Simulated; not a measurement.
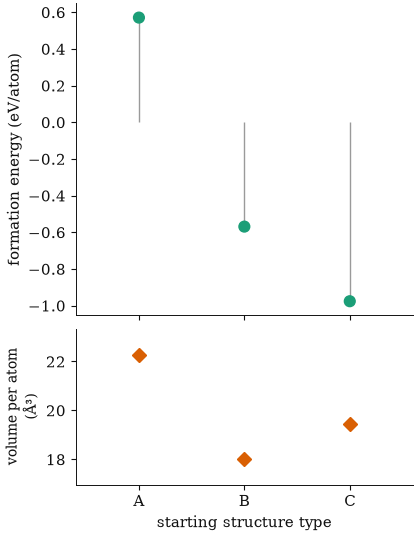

The figure shows the formation energy of each starting structure type, with the volume per atom below, for Hf₂S. The labels are replaced by letters. In alphabetical order the cases are: 3R molybdenite type; Cu2Sb type; cubic Laves (C15).

Computed with an electronic-structure code: a formula put on the sites of a structure type, uncorrected energy per atom over the elements' standard states (H N O F Cl as gases), plane-wave PAW DFT, cell and atoms relaxed at 0 K and 0 GPa, spin start parallel or as listed, metals to 4 meV/atom. Level: PBE, no spin polarisation.

wave cutoff 420 eV.

The names give the starting types; a cell can relax into another structure.

> Which letter stands for which starting structure type?

A: cubic Laves (C15) (0.571 eV/atom); B: Cu2Sb type (−0.569 eV/atom); C: 3R molybdenite type (−0.976 eV/atom).

Run times: 3 timed runs behind this (PBE cell relaxation) needed 52 s to 11 min of wall time each, on one thread of Intel Xeon Platinum 8375C (Ice Lake) or Intel Xeon Platinum 8488C (Sapphire Rapids). Shared hosts; development build.
